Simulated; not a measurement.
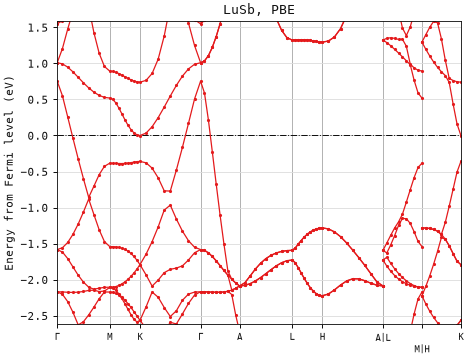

What does this figure show?

Band structure of LuSb, space group P6_3/mmc (No. 194), 4 atoms in the cell, h-MgO (five-fold) type. Computed with an electronic-structure code: DFT, PBE, plane waves, PAW, no spin polarisation, 6×6×4 k mesh, 420 eV cutoff, Fermi-Dirac smearing of 0.02 eV. Energies are counted from the Fermi level.

A metal: bands cross the Fermi level along this path. At Γ the nearest levels lie 1.58 eV below and 0.75 eV above the Fermi level.

Spin-orbit coupling is left out, which matters for Lu.

Cost: the PBE band structure behind this (4 atoms in its input) needed 16 s of wall time on 2 threads (processor not recorded). The program was a development build.
